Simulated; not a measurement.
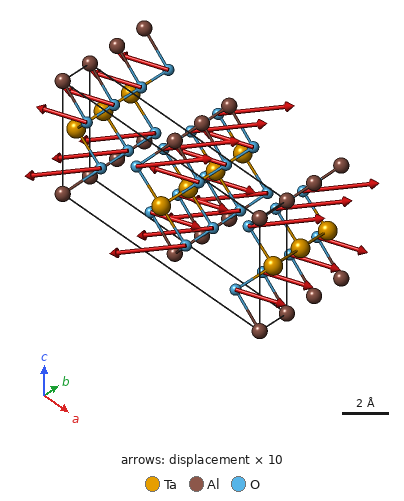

This is a relaxation of a crystal of TaAlO4 (built on the CaPbI4-12 type type). The starting structure is drawn; red arrows show the displacements (the part carried along by the change of the cell is left out), magnified 10 times.

Style: ball-and-stick. Shown: the conventional cell (2 times the calculation's cell), repeated 1 × 3 × 1 with one cell outlined, slightly off an axis. Lengths and directions refer to the drawn axes.

Method: DFT, PBEsol, plane waves, PAW. (plane-wave cutoff 420 eV; k-point mesh 8 × 8 × 6; occupations fermi dirac; smearing width 0.03 eV; no spin polarisation; cell and atoms relaxed; force threshold 0.01 eV/Å; at most 120 steps)

### What happened in the run?

The energy falls by 253 meV per atom in 17 accepted moves (24 points after the start). The largest force component goes from 3.1 to 0.0056 eV/Å. Pressure: −13.33 GPa at the start and 0.01 GPa at the end. The line search rejected the trial step at point 10 of the run, counted from 0. At 6 points the geometry stayed and the basis and grid were re-selected for the new cell (energy shift of 3.3 meV per atom at most each time). The largest moves relative to the cell, 0.37 Å, are those of O atoms. Al and Ta stay in place. The drawn cell changes as follows: a 10.675 → 11.427 Å (+7.0 %), b 2.935 → 2.999 Å (+2.2 %), c 5.130 → 5.139 Å (+0.2 %), β 118.6° → 116.8°; the volume changes by +11.3 %. Near-neighbour distances that change, for instance: Al–O 2.085 → 1.937 Å, Al–O 2.087 → 1.983 Å, Ta–Ta 2.935 → 2.999 Å, O–Ta 2.029 → 1.967 Å. Among the angles between lasting bonds that change: Al–O–Al 89.5° → 101.4°, O–Al–O 90.5° → 78.6°, O–Al–O 89.5° → 101.4°. The space group stays C2/m (No. 12). Cost: 89 s on 2 threads of AMD EPYC 7R13 Processor (Zen 3), with other jobs on the host, peak memory 0.74 GiB.
